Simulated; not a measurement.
Nudged elastic band, with input and output: Al$_{32}$P (part 3 of 3)

The same run, continued: Al$_{32}$P (defect cell, 33 atoms in the cell); DFT PBE-D3(BJ), scalar-relativistic, plane waves, PAW, PAW set soft_1, no spin polarisation; cutoff 250 eV, 3×3×3 k-mesh, Gaussian smearing of 0.15 eV. One setting was made poor on purpose. It belongs to a series of runs on one base structure; here: band between the two ends.

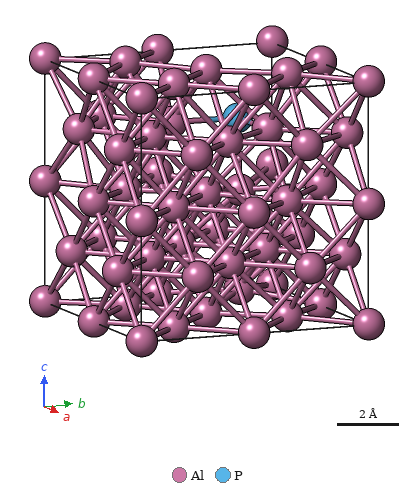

**Figure 1.** The input geometry (ball-and-stick view of the cell of the calculation, seen slightly off an axis). An atom can appear more than once, as a periodic image.

## Output, continued
```
--- NEB band (5 images, 21 band iterations, 344 SCF iterations) ---
  forward barrier  = 0.509929 eV
  backward barrier = 0.510532 eV
  lagrangian_above_aufbau_ev (what the smearing adds, to first order; not taken off the barriers): saddle image -0.048941 eV, end points -0.062541 and -0.062438 eV
  climbing image's point = of an order that was not read
  energies are F+E_penalty+E_count in eV, relative to image 0
  image     s (Å)  Δ vs image 0  max|band force component| (eV/Å)
      0    0.0000      0.000000                                 —
      1    1.1875      0.095878                          2.444e-2
  *   2    2.3749      0.509929                          3.189e-2
      3    3.5999      0.083532                          2.306e-2
      4    4.8239     -0.000603                                 —
  climbing-image geometry (image 2):
  cell:  # Å, volume = 531.4410 Å³
    - [8.1, 0.0, 0.0]
    - [0.0, 8.1, 0.0]
    - [0.0, 0.0, 8.1]
  atoms:
    - { symbol: Al, position: [0.49981663482218286, 0.032109624454615446, 0.007726976875424161] }
    - { symbol: Al, position: [0.7561226129905423, 0.24991982670760998, -0.001897701670262184] }
    - { symbol: Al, position: [0.7504350910794421, 0.006975435223155548, 0.2510007529952283] }
    - { symbol: Al, position: [-0.00034317978986795006, 0.006973364853872914, -0.0012239992589794485] }
    - { symbol: Al, position: [0.24246768214630787, 0.249962177736472, -0.011939642114481078] }
    - { symbol: Al, position: [0.49980617323246507, 0.467379234581044, 0.007926635554774216] }
    - { symbol: Al, position: [0.7928909577731742, 0.7501052638864104, -0.007807164854604799] }
    - { symbol: Al, position: [0.25028163463977704, 0.032109723018711483, 0.2420157420116193] }
    - { symbol: Al, position: [0.5076404387176201, 0.24996172344783632, 0.26171569924199234] }
    - { symbol: Al, position: [0.7505541029597621, 0.4929817050023869, 0.25104199147328854] }
    - { symbol: Al, position: [0.5025596149137989, 0.004540341310514148, 0.4920118971157923] }
    - { symbol: Al, position: [0.7564068033476574, 0.25014504092038337, 0.5026574364907452] }
    - { symbol: Al, position: [0.7481329301060795, -0.00015717040965166604, 0.7509302712378845] }
    - { symbol: Al, position: [-0.00046226669851004697, 0.49298592350529324, -0.0012641994194642428] }
    - { symbol: Al, position: [0.22251910272171063, 0.7499241519205444, 0.027899212061118422] }
    - { symbol: Al, position: [-0.006024009598711214, 0.24991967030209702, 0.25166417177924794] }
    - { symbol: Al, position: [0.2502922565014042, 0.46738009260586694, 0.24181729537919858] }
    - { symbol: Al, position: [0.5275834946528027, 0.7499240000249033, 0.22183119270443089] }
    - { symbol: Al, position: [0.0019353820447419348, -0.00013796197455436345, 0.49886371400848517] }
    - { symbol: Al, position: [0.24649237823467748, 0.2500908419537437, 0.5088295551436732] }
    - { symbol: Al, position: [0.5021270408805139, 0.4961200609398906, 0.4921633734118018] }
    - { symbol: Al, position: [0.7351237396025326, 0.7499671882500442, 0.5129256591451352] }
    - { symbol: Al, position: [0.24758947870252612, 0.004520525522900459, 0.7578198752014482] }
    - { symbol: Al, position: [0.5036176549805259, 0.25009081149284507, 0.7409702473887668] }
    - { symbol: Al, position: [0.7480305354380505, 0.5002112371380356, 0.7508335660174033] }
    - { symbol: Al, position: [-0.042811193932327095, 0.7501031260702503, 0.25756337748148284] }
    - { symbol: Al, position: [0.0020404313318506933, 0.5001946498104664, 0.49896081664037584] }
    - { symbol: Al, position: [0.2349430654622245, 0.7493834137784673, 0.3847429453008044] }
    - { symbol: Al, position: [-0.006304542443192101, 0.2501435710903395, 0.7471382442695425] }
    - { symbol: Al, position: [0.24802431322978247, 0.4961473125004225, 0.7576634008509922] }
    - { symbol: Al, position: [0.5151291573806702, 0.7493830783888682, 0.8650070058723901] }
    - { symbol: Al, position: [0.014973191810261714, 0.7499670612539838, 0.7368807265821339] }
    - { symbol: P, position: [0.3751993777595247, 0.7515880996922318, 0.6250556550826121] }
```

## The last band as extended XYZ (Å, eV, eV/Å)
```
33
Lattice="8.1000 0.0000 0.0000 0.0000 8.1000 0.0000 0.0000 0.0000 8.1000" Properties=species:S:1:pos:R:3:forces:R:3 image=0 energy=-17963.94461
Al    4.0712    0.0212    0.0210   -0.0078  -0.0078  -0.0081
Al    6.0765    2.0265    0.0299    0.0005   0.0005   0.0013
Al    6.0764    0.0299    2.0261    0.0007   0.0012   0.0004
Al   -0.0198    0.0219    0.0215    0.0097  -0.0088  -0.0087
Al    2.0245    2.0209    0.1026    0.0006  -0.0005  -0.0129
Al    4.0718    4.0303    0.0215   -0.0089   0.0098  -0.0088
Al    6.0711    6.0745    0.1025   -0.0005   0.0006  -0.0129
Al    2.0244    0.1032    2.0223    0.0008  -0.0130  -0.0001
Al    4.0799    2.0265    2.0261    0.0012   0.0007   0.0004
Al    6.0766    4.0215    2.0262   -0.0002  -0.0010  -0.0001
Al    4.0715    0.0216    4.0302   -0.0083  -0.0083   0.0094
Al    6.0766    2.0267    4.0213    0.0000   0.0000  -0.0011
Al    6.0709    0.1035    6.0748   -0.0005  -0.0130   0.0005
Al   -0.0197    4.0303    0.0220    0.0097   0.0097  -0.0101
Al    2.0334    6.0838    0.3593    0.0023   0.0024  -0.0198
Al   -0.0285    2.0267    2.0262   -0.0010  -0.0002  -0.0001
Al    2.0249    3.9533    2.0227    0.0002   0.0131  -0.0002
Al    4.1531    6.0744    2.0223   -0.0130   0.0008  -0.0001
Al   -0.0198    0.0223    4.0301    0.0096  -0.0098   0.0094
Al    2.0247    2.0209    3.9519    0.0004   0.0000   0.0129
Al    4.0722    4.0303    4.0301   -0.0099   0.0096   0.0095
Al    6.0711    6.0747    3.9520    0.0000   0.0004   0.0129
Al    2.0333    0.3509    6.0808    0.0025  -0.0221   0.0016
Al    4.1534    2.0207    6.0748   -0.0130  -0.0005   0.0005
Al    6.0712    3.9530    6.0750   -0.0002   0.0130   0.0001
Al   -0.0969    6.0748    2.0227    0.0131   0.0002  -0.0002
Al   -0.0198    4.0303    4.0300    0.0101   0.0101   0.0103
Al    2.0340    6.0844    3.6605    0.0017   0.0018   0.0107
Al   -0.0971    2.0211    6.0750    0.0130  -0.0002   0.0002
Al    2.0341    3.6512    6.0811    0.0015   0.0080   0.0011
Al    4.4019    6.0837    6.0808   -0.0218   0.0026   0.0016
Al   -0.3977    6.0845    6.0811    0.0083   0.0016   0.0011
P     1.9875    6.0358    6.0502   -0.0009  -0.0009  -0.0006
33
Lattice="8.1000 0.0000 0.0000 0.0000 8.1000 0.0000 0.0000 0.0000 8.1000" Properties=species:S:1:pos:R:3:forces:R:3 image=1 energy=-17963.84873
Al    4.0630    0.0664    0.0431    0.0082  -0.0541  -0.0094
Al    6.0751    2.0242    0.0193   -0.0103  -0.0004   0.0068
Al    6.0695    0.0552    2.0571    0.0023   0.0014   0.0013
Al   -0.0060    0.0103    0.0286    0.0046  -0.0123   0.0084
Al    2.0186    2.0253    0.0207    0.0202  -0.0012   0.0309
Al    4.0629    3.9820    0.0434    0.0082   0.0553  -0.0102
Al    6.2233    6.0746    0.0548   -0.0503  -0.0004   0.0297
Al    2.0237    0.2419    1.9786    0.0037  -0.0068  -0.0008
Al    4.1015    2.0244    2.0814    0.0018   0.0001  -0.0155
Al    6.0697    3.9933    2.0570    0.0020  -0.0015   0.0013
Al    4.0393   -0.0161    4.0441   -0.0057  -0.0142   0.0124
Al    6.0786    2.0247    4.0791   -0.0094  -0.0007  -0.0037
Al    6.0885    0.0491    6.0832    0.0132   0.0170  -0.0044
Al   -0.0058    4.0386    0.0284    0.0042   0.0121   0.0086
Al    1.9940    6.0741    0.1771    0.0597   0.0010  -0.0183
Al   -0.0626    2.0243    2.0505    0.0009   0.0002  -0.0017
Al    2.0235    3.8072    1.9794    0.0035   0.0080  -0.0007
Al    4.2906    6.0740    1.9199    0.0073   0.0013   0.0281
Al   -0.0085    0.0029    4.0469   -0.0026   0.0033  -0.0050
Al    2.0150    2.0244    4.0863    0.0101   0.0004  -0.0157
Al    4.0390    4.0655    4.0440   -0.0042   0.0119   0.0131
Al    6.0397    6.0744    4.1105    0.0290  -0.0001  -0.0173
Al    1.9787    0.1982    6.1949   -0.0019   0.0487   0.0111
Al    4.0904    2.0244    6.0557    0.0073   0.0002   0.0110
Al    6.0885    3.9992    6.0836    0.0126  -0.0146  -0.0050
Al   -0.2455    6.0741    2.0498    0.0345   0.0008  -0.0152
Al   -0.0085    4.0460    4.0470   -0.0021  -0.0029  -0.0043
Al    2.0208    6.0749    3.1313    0.0361  -0.0015  -0.0163
Al   -0.0675    2.0248    6.0843   -0.0003  -0.0009   0.0053
Al    1.9793    3.8526    6.1940   -0.0022  -0.0487   0.0111
Al    4.3861    6.0738    6.3896    0.0560  -0.0006  -0.1788
Al   -0.0587    6.0743    6.1233   -0.0468  -0.0002   0.0397
P     2.3233    6.0763    5.3577   -0.1897  -0.0007   0.1034
33
Lattice="8.1000 0.0000 0.0000 0.0000 8.1000 0.0000 0.0000 0.0000 8.1000" Properties=species:S:1:pos:R:3:forces:R:3 image=2 energy=-17963.43468
Al    4.0485    0.2601    0.0626   -0.0005  -0.0003   0.0017
Al    6.1246    2.0244   -0.0154   -0.0003  -0.0003   0.0008
Al    6.0785    0.0565    2.0331   -0.0002  -0.0005  -0.0003
Al   -0.0028    0.0565   -0.0099    0.0003  -0.0004   0.0004
Al    1.9640    2.0247   -0.0967    0.0007   0.0001   0.0007
Al    4.0484    3.7858    0.0642   -0.0004   0.0000   0.0017
Al    6.4224    6.0759   -0.0632   -0.0023  -0.0002   0.0019
Al    2.0273    0.2601    1.9603    0.0013  -0.0009   0.0016
Al    4.1119    2.0247    2.1199   -0.0019   0.0000  -0.0009
Al    6.0795    3.9932    2.0334   -0.0007   0.0005  -0.0002
Al    4.0707    0.0368    3.9853   -0.0027  -0.0011  -0.0005
Al    6.1269    2.0262    4.0715    0.0002   0.0000  -0.0002
Al    6.0599   -0.0013    6.0825    0.0004   0.0002   0.0004
Al   -0.0037    3.9932   -0.0102    0.0007   0.0004   0.0001
Al    1.8024    6.0744    0.2260    0.0001   0.0002   0.0012
Al   -0.0488    2.0243    2.0385    0.0005  -0.0003   0.0001
Al    2.0274    3.7858    1.9587    0.0011   0.0006   0.0015
Al    4.2734    6.0744    1.7968   -0.0018   0.0002   0.0022
Al    0.0157   -0.0011    4.0408    0.0021  -0.0014  -0.0004
Al    1.9966    2.0257    4.1215    0.0008  -0.0005  -0.0017
Al    4.0672    4.0186    3.9865   -0.0022   0.0015  -0.0009
Al    5.9545    6.0747    4.1547   -0.0007   0.0004  -0.0013
Al    2.0055    0.0366    6.1383   -0.0003  -0.0003  -0.0022
Al    4.0793    2.0257    6.0019   -0.0012  -0.0005   0.0007
Al    6.0590    4.0517    6.0818    0.0008  -0.0003   0.0004
Al   -0.3468    6.0758    2.0863    0.0022  -0.0002  -0.0015
Al    0.0165    4.0516    4.0416    0.0017   0.0012  -0.0004
Al    1.9030    6.0700    3.1164    0.0097   0.0026   0.0229
Al   -0.0511    2.0262    6.0518    0.0002   0.0001  -0.0004
Al    2.0090    4.0188    6.1371   -0.0008   0.0003  -0.0016
Al    4.1725    6.0700    7.0066    0.0097   0.0023   0.0099
Al    0.1213    6.0747    5.9687    0.0011   0.0005  -0.0010
P     3.0391    6.0879    5.0630   -0.0178  -0.0038  -0.0345
33
Lattice="8.1000 0.0000 0.0000 0.0000 8.1000 0.0000 0.0000 0.0000 8.1000" Properties=species:S:1:pos:R:3:forces:R:3 image=3 energy=-17963.86108
Al    4.0512    0.2370    0.0455   -0.0025  -0.0062  -0.0001
Al    6.1366    2.0247   -0.0271   -0.0027   0.0007   0.0032
Al    6.0827    0.0107    1.9944   -0.0026  -0.0111  -0.0105
Al    0.0062    0.0546   -0.0336   -0.0006  -0.0006  -0.0018
Al    1.9748    2.0241   -0.0547   -0.0016  -0.0004   0.0136
Al    4.0509    3.8126    0.0435   -0.0028   0.0078  -0.0013
Al    6.3148    6.0751   -0.0198   -0.0304   0.0014   0.0120
Al    2.0118    0.0604    1.9827   -0.0090  -0.0490   0.0083
Al    4.0552    2.0298    1.9975   -0.0184  -0.0006  -0.0321
Al    6.0810    4.0401    1.9950   -0.0036   0.0114  -0.0094
Al    4.0991    0.2149    3.9254    0.0012   0.0477  -0.0076
Al    6.1435    2.0277    4.0397    0.0013  -0.0012  -0.0048
Al    6.0846    0.0046    6.0773   -0.0003  -0.0005   0.0056
Al    0.0053    3.9944   -0.0329   -0.0012  -0.0002  -0.0020
Al    1.7903    6.0745    0.0982   -0.0067   0.0013  -0.0310
Al    0.0013    2.0242    2.0033    0.0082  -0.0008  -0.0058
Al    2.0119    3.9884    1.9815   -0.0073   0.0492   0.0083
Al    4.0778    6.0743    1.8467   -0.0526   0.0008   0.0233
Al   -0.0135    0.0520    4.0411   -0.0136   0.0153   0.0049
Al    1.9836    2.0259    4.0659   -0.0064  -0.0004  -0.0105
Al    4.0935    3.8538    3.9317   -0.0009  -0.0279  -0.0022
Al    6.1468    6.0739    3.9945    0.0393  -0.0010  -0.0345
Al    2.0369   -0.0157    6.0773    0.0020  -0.0121  -0.0072
Al    4.0589    2.0261    6.0409   -0.0079   0.0010   0.0153
Al    6.0837    4.0466    6.0763   -0.0007  -0.0014   0.0050
Al   -0.1367    6.0753    1.9651    0.0458   0.0006  -0.0270
Al   -0.0150    3.9957    4.0405   -0.0119  -0.0122   0.0044
Al    1.6822    6.0693    3.7543   -0.0430  -0.0025   0.1699
Al   -0.0024    2.0250    6.0459    0.0107  -0.0011   0.0059
Al    2.0341    4.0631    6.0791    0.0052   0.0141  -0.0105
Al    4.0556    6.0734    6.9808   -0.0373  -0.0025  -0.0218
Al    0.0308    6.0744    6.0194   -0.0280   0.0018   0.0197
P     3.7671    6.0949    4.7487    0.1782  -0.0214  -0.0797
33
Lattice="8.1000 0.0000 0.0000 0.0000 8.1000 0.0000 0.0000 0.0000 8.1000" Properties=species:S:1:pos:R:3:forces:R:3 image=4 energy=-17963.94521
Al    4.0508    0.0955   -0.0038   -0.0008  -0.0099   0.0007
Al    6.1024    2.0235    0.0009    0.0035  -0.0006   0.0004
Al    6.0950    0.0204    2.0042   -0.0116  -0.0116   0.0116
Al   -0.0021    0.0280    0.0010   -0.0007   0.0034   0.0004
Al    1.9949    2.0228    0.0014   -0.0025  -0.0004   0.0002
Al    4.0503    3.9467   -0.0034   -0.0002   0.0108   0.0003
Al    6.1692    6.0758   -0.0039   -0.0098  -0.0007   0.0007
Al    2.0029    0.0194    2.0050    0.0094  -0.0098   0.0098
Al    4.0507    2.0308    1.9276   -0.0006  -0.0010   0.0098
Al    6.0941    4.0282    2.0048   -0.0101   0.0099   0.0102
Al    4.0365    0.4040    4.0566   -0.0053  -0.0084   0.0028
Al    6.1696    2.0309    4.0495   -0.0096  -0.0011   0.0004
Al    6.0944    0.0199    6.0965   -0.0106  -0.0106  -0.0104
Al   -0.0029    4.0201    0.0014   -0.0005  -0.0026   0.0002
Al    1.9206    6.0752   -0.0033    0.0110  -0.0001   0.0003
Al   -0.0023    2.0233    1.9965   -0.0007  -0.0005  -0.0033
Al    2.0027    4.0282    2.0057    0.0087   0.0088   0.0089
Al    4.0361    6.0643    1.6322   -0.0045  -0.0036   0.0123
Al    0.0075    0.0965    4.0495   -0.0014  -0.0097   0.0004
Al    1.9202    2.0301    4.0498    0.0108  -0.0004   0.0000
Al    4.0349    3.7056    4.0575   -0.0011   0.0259   0.0005
Al    6.4883    6.0649    4.0565   -0.0053  -0.0047   0.0031
Al    2.0028    0.0189    6.0963    0.0090  -0.0092  -0.0091
Al    4.0503    2.0302    6.1773   -0.0002  -0.0006  -0.0104
Al    6.0935    4.0282    6.0964   -0.0094   0.0093  -0.0094
Al    0.0073    6.0756    1.9270   -0.0013  -0.0005   0.0098
Al    0.0065    3.9458    4.0498   -0.0006   0.0107   0.0000
Al    1.6883    6.0632    4.0576    0.0279  -0.0005   0.0002
Al   -0.0027    2.0229    6.1047   -0.0005  -0.0004   0.0028
Al    2.0025    4.0281    6.0963    0.0085   0.0085  -0.0085
Al    4.0351    6.0634    6.4293   -0.0018  -0.0014  -0.0234
Al    0.0066    6.0753    6.1778   -0.0007  -0.0001  -0.0104
P     4.1125    6.1235    4.0187    0.0008   0.0010  -0.0008
```

## Key numbers

- outcome: converged
- highest image above the start: 0.510 eV
- highest image above the end: 0.510 eV
- electrons treated: 101
- hardware: 4 threads of Arm Neoverse V1, 24 GiB of memory available, shared host
- wall time: 10 min (CPU time 31 min)
- peak memory: 1.6 GiB

## Notes

The program warns: the cutoff is below the recommended one. A deliberately poor setting: low cutoff. Whether the highest image is a saddle point, and of what order, was not checked.
